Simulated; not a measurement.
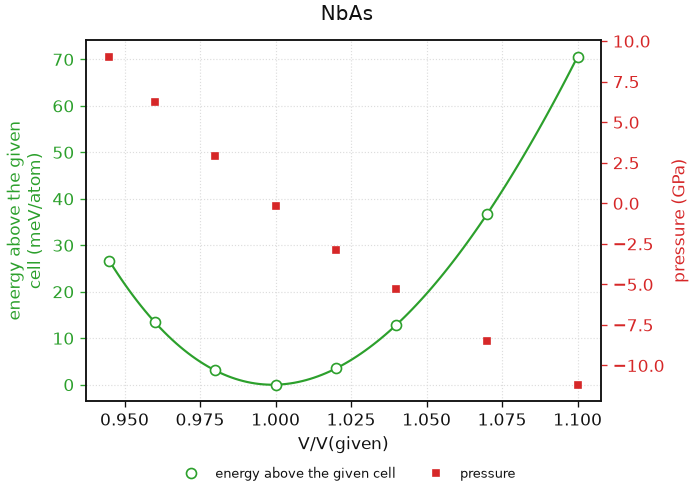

Figure. Energy above the given cell and pressure against V/V(given) for NbAs, space group Fm-3m (No. 225) (cell built by us, not taken from a database).

V(given) is 18.35 Å³/atom.

A third-order Birch–Murnaghan fit gives V0 = 18.33 Å³/atom, B0 = 144 GPa and B′ = 4.5. The energy above the given cell is 26.60 meV/atom at V/V(given) 0.945 and 70.62 meV/atom at 1.100; the lowest computed point is at V/V(given) 1.000 (0.00 meV/atom), and no other minimum shows. The pressure falls from 9.1 GPa at V/V(given) 0.945 to −11.2 GPa at 1.100, and changes sign near 0.999. The solid is metallic at every point.

Method: plane-wave density functional theory, PAW datasets, Gaussian smearing 0.05 eV: equation of state, the given cell scaled in volume with shape and atoms relaxed at each volume (as far as symmetry leaves them free); third-order Birch-Murnaghan fit. Level: PBE, no spin polarisation.

- PAW set: soft_2
- wave cutoff: 420 eV
- k mesh: 12×12×12

Cell as given: a = 3.730 Å, b = 3.730 Å, c = 3.730 Å, α = 60.00°, β = 60.00°, γ = 60.00°; 2 atoms.

Input of one of the runs behind the figure:
```
crystal:
  lattice:
    - [0.0, 2.6552388334, 2.6552388334]
    - [2.6552388334, 0.0, 2.6552388334]
    - [2.6552388334, 2.6552388334, 0.0]
  atoms:
    - { symbol: Nb, position: [0.5, 0.5, 0.5] }
    - { symbol: As, position: [0.0, 0.0, 0.0] }
basis:
  ecutwfc: 420
  ecutrho_ratio: 4
kpoints:
  mp_grid: { grid: [12, 12, 12] }
hamiltonian:
  xc: pbe
scf:
  occupations: { method: gaussian, width: 0.05 }
output:
  forces: true
  stress: true
  eigenvalues: true
```

Launched with:
```bash
dft run input.yaml --threads 2 --pin off --max-ram 2662MiB --backend cpu --events-out ev --progress --plain --runs-dir out
```

Run times: 8 of the runs behind this (PBE single point; inputs of 2 atoms) needed 1.4 to 11 s of wall time each (median 1.7 s), on 2 threads of Arm Neoverse V2. The hosts were shared, and the program was a development build.
